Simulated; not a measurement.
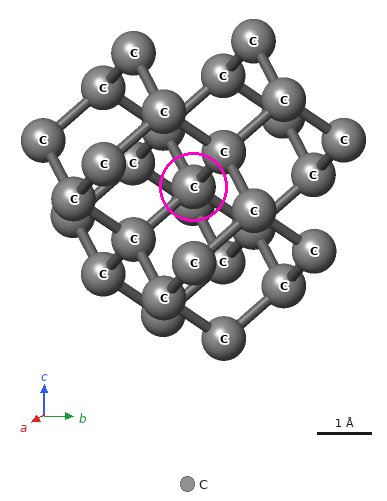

Perfect C. Style: ball-and-stick. Shown: the atoms within 3.3 Å of one point, slightly off an axis.

Level of theory: DFT, PBEsol, PAW, plane waves. Set-up: plane-wave cutoff 420 eV; k-point mesh 1 × 1 × 1; mesh shifted by (0.25, 0.25, 0.25); collinear spin. Fermi-Dirac smearing of 0.01 eV. A uniform background neutralises the charged cell. The axes drawn are those of the host's conventional cell.

A carbon atom is replaced by beryllium at the ringed place, in charge state +1. The supercell has 64 sites, and the atoms are relaxed at the host's cell.

Q: Predict the relaxed surroundings of the defect.

A: In the host the C atom has 4 C at 1.54 Å; the Be atom ends with 4 C at 1.59 to 1.81 Å. Of the host's atoms, a carbon atom moves furthest from its site, by 0.16 Å. The Be atom itself moves about 0.12 Å from where it was put, the exact value depending on how a shift of the host is counted. The cell's net moment is 1.00 μB.

The relaxed defect, seen from the same direction:

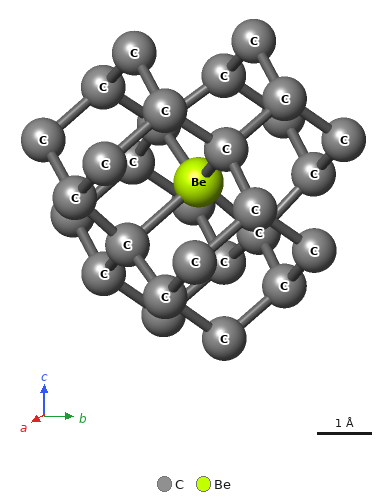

Limits of the set-up: the periodic images lie only 7.1 Å apart, so the values are limited by the cell's size; the cell is charged, on a uniform background, and energies carry no finite-size correction.

Timing: the PBEsol relaxation behind this (64 atoms in its input) took 58 s of wall time on 7 threads of Arm Neoverse V2. The command was `dft run in.yaml --threads 7 --pin off --max-ram 13300MiB --runs-dir r --events-out ev --progress --plain`. The machine was shared with other jobs. The program was a development build.
